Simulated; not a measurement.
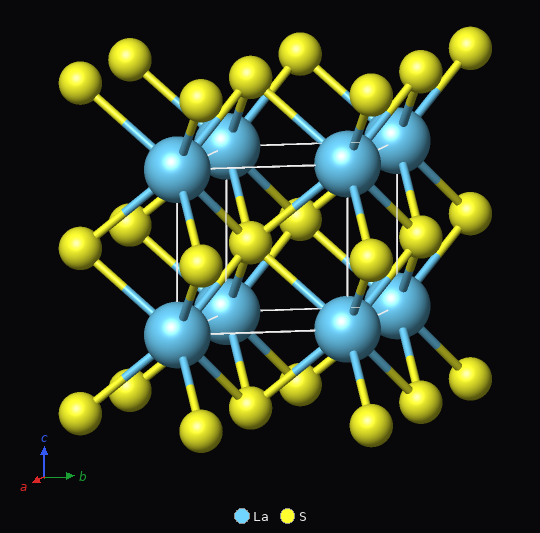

The structure above is drawn in ball-and-stick style and viewed slightly off an axis. The conventional unit cell is outlined; an atom on or near a face, edge or corner is repeated at each equivalent position. Some neighbours outside the box are added. Cell: a = 3.98 Å, b = 3.98 Å, c = 3.79 Å, α = 90.00°, β = 90.00°, γ = 120.00°.

The cell started as a structure type filled with these elements by a generator (whether the compound takes this form wasn't checked). Earlier steps of the study, as a rule a relaxation of our own, may have changed the cell and positions, so they can lie some per cent off the listed ones. It went into a calculation with the program.

What is this?

Answer. The solid is LaS. Space group P-6m2 (No. 187), lattice primitive hexagonal. Among the common structure types it is tungsten carbide (WC) type. In the cell are 1 La, 1 S, which makes 1 formula unit. La bonds to six S in a trigonal prismatic arrangement at about 3.0 Å. S is coordinated by six La in a trigonal prismatic arrangement at about 3.0 Å. The bonds build a three-dimensional framework.

Setup: DFT r2SCAN, scalar-relativistic, plane waves, PAW; a cutoff energy of 500 eV, a 10×10×10 grid in reciprocal space, Gaussian smearing of 0.05 eV, no spin polarisation.

What is the band gap, if any?

Answer. No gap: in this calculation bands cross the Fermi level.

State the Bader charges by element.

Answer. La +1.42 e; S -1.42 e.

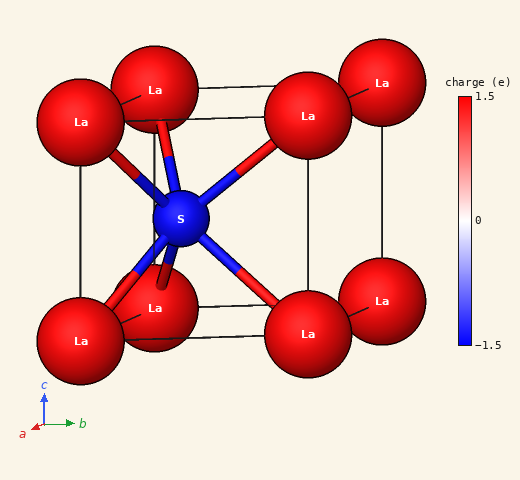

The atoms coloured by those charges. The run's cell of 2 atoms is drawn.

Has the structure come to rest?

Answer. Yes. All forces vanish to within 0.01 eV/Å. The pressure is 0.1 GPa, close to zero.

Time and hardware: the r2SCAN single point behind this (2 atoms in its input) needed 35 s (wall time) on 2 threads of Arm Neoverse V2, with a peak memory of 0.52 GiB. The command was `dft run input.yaml --threads 2 --pin off --max-ram 2662MiB --backend cpu --events-out ev --progress --plain --runs-dir out`. The host was shared with other jobs. The program was a development build.
